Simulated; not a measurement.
**AgF: density, localisation and related maps**

Input file:

```
crystal:
  lattice:
    - [2.9756423061, 0.0, 0.0]
    - [0.0, 2.9756423061, 0.0]
    - [0.0, 0.0, 2.9756423061]
  atoms:
    - { symbol: Ag, position: [0.0, 0.0, 0.0] }
    - { symbol: F, position: [0.5, 0.5, 0.5] }
kpoints:
  mp_grid: { grid: [6, 6, 6] }
hamiltonian:
  xc: r2scan
scf:
  occupations: { method: fermi_dirac, width: 0.02 }
  n_extra_bands: 4
output:
  forces: true
  stress: true
  eigenvalues: true
  write_density: true
  write_potential: true
  elf: true
  volumetric_format: npy
```

Command:

```sh
dft run input.yaml --threads 4 --pin off --max-ram 3686MiB --backend cpu --events-out ev --progress --plain --runs-dir out
```

Below, planes, directions and counts refer to the conventional cell (a = 2.98 Å, b = 2.98 Å, c = 2.98 Å, α = 90.00°, β = 90.00°, γ = 90.00°).

Space group Pm-3m; started from the CsCl prototype, which need not be the ambient phase.

Method: DFT, r2SCAN, plane waves, PAW.

The density is the valence pseudo-density of a PAW calculation; it isn't the true density close to the nuclei.

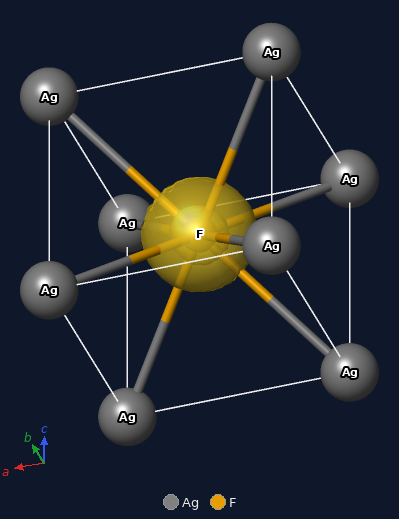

Figure 1. Isosurface of the electron localisation function at 0.75 (yellow), seen at an oblique angle. Core shells and regions of very low density are left out. Sticks mark near contacts.

> What do the ELF domains correspond to?

The surface consists of one region wrapped around F (its valence shell), counted in one cell of 2 atoms. Regions shared between cells count once. Profiles from the grid: Ag–F (2.58 Å): the ELF is about 0.05 at the midpoint; no localised pair shows between them.

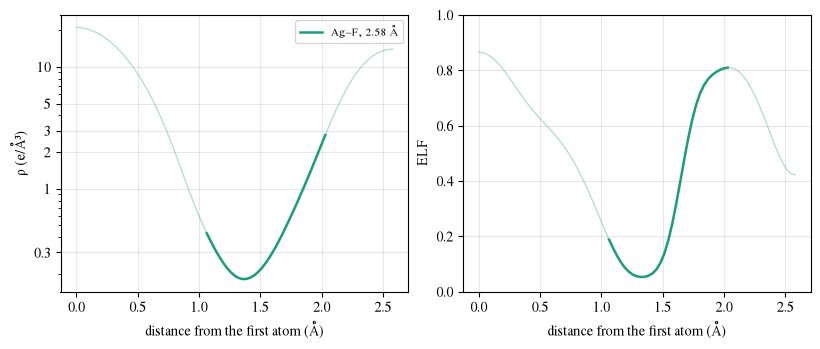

Figure 2. Valence electron density and ELF along straight lines between neighbouring atoms. Thin, pale parts lie inside the atomic spheres.

> What can be read from the curves?

Ag–F (2.58 Å): ρ is about 0.19 e/Å³ halfway; the ELF is about 0.05 at the midpoint; no shared electron pair shows on this line.

Time and hardware: the r2SCAN single point behind this (2 atoms in its input) took 1.8 s (wall time) on 4 threads (processor not recorded). The program was a development build.
